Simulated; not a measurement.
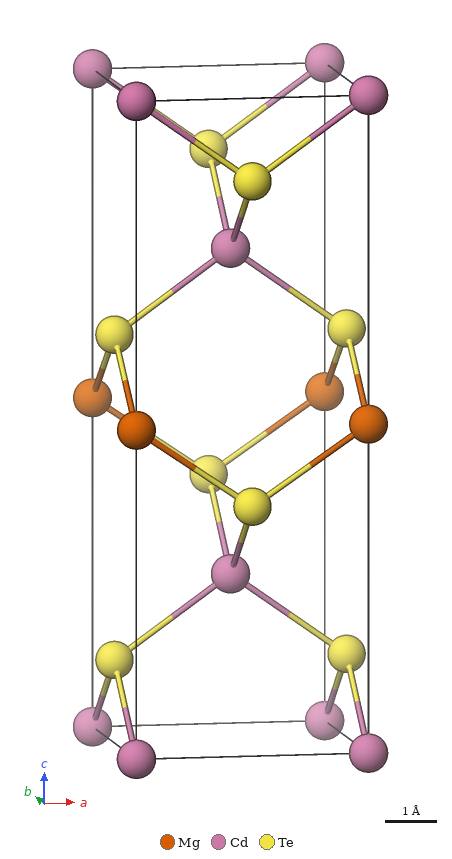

Drawn in the ball-and-stick manner and seen slightly off an axis. Atoms at the boundary of the conventional unit cell (the box) are drawn once for each face, edge or corner they touch. Cell: a = 4.67 Å, b = 4.67 Å, c = 13.13 Å, α = 90.00°, β = 90.00°, γ = 90.00°.

The model was built from a structure type filled with these elements by a generator (whether the compound takes this form wasn't checked). Earlier steps of the study may have refined or changed the cell and positions. It was run through an electronic-structure code as a DFT input.

Q: Caption:

A: It has the composition MgCd$_{3}$Te$_{4}$. It belongs to space group P-4m2 (No. 115) and has a primitive tetragonal lattice. It has 8 atoms to the cell (1 Mg, 3 Cd, 4 Te). Each Mg has four Te in a tetrahedral arrangement at about 2.8 Å. Cd bonds to four Te in a tetrahedral arrangement at about 2.9 Å. Te takes two kinds of site: 2g with two Mg and two Cd in a tetrahedral arrangement (about 2.8 Å to Mg, 2.9 Å to Cd); 2g with four Cd in a tetrahedral arrangement at about 2.9 Å. The bonds build a three-dimensional framework.

Setup: DFT PBE, scalar-relativistic, plane waves, PAW; a kinetic-energy cutoff of 420 eV, Brillouin-zone sampling on a 6×6×2 mesh, Gaussian smearing of 0.02 eV, no spin polarisation.

Q: Is it conducting or gapped at this level?

A: A semiconductor at this level, with a gap of 0.96 eV, direct.

Q: List the Bader charges.

A: Mg +1.53 e; Cd +0.53 e; Te -1.03 to -0.53 e.

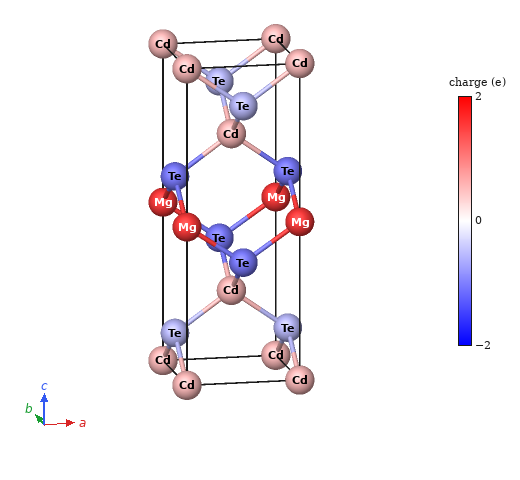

The atoms coloured by those charges. The run's cell of 8 atoms is drawn.

Q: Are forces and stress small enough to call this relaxed?

A: Yes. All forces vanish to within 0.01 eV/Å. The pressure is 0.0 GPa, close to zero.

Timing: the PBE single point behind this (8 atoms in its input) took 2.6 min (wall time) on one thread of AMD EPYC 9R45 (Zen 5), with a peak memory of 1.7 GiB. Launch command: `dft run input.yaml --threads 1 --pin off --max-ram 2560MiB --backend cpu --events-out ev --progress --plain --runs-dir out`. The host was shared, and the program was a development build.
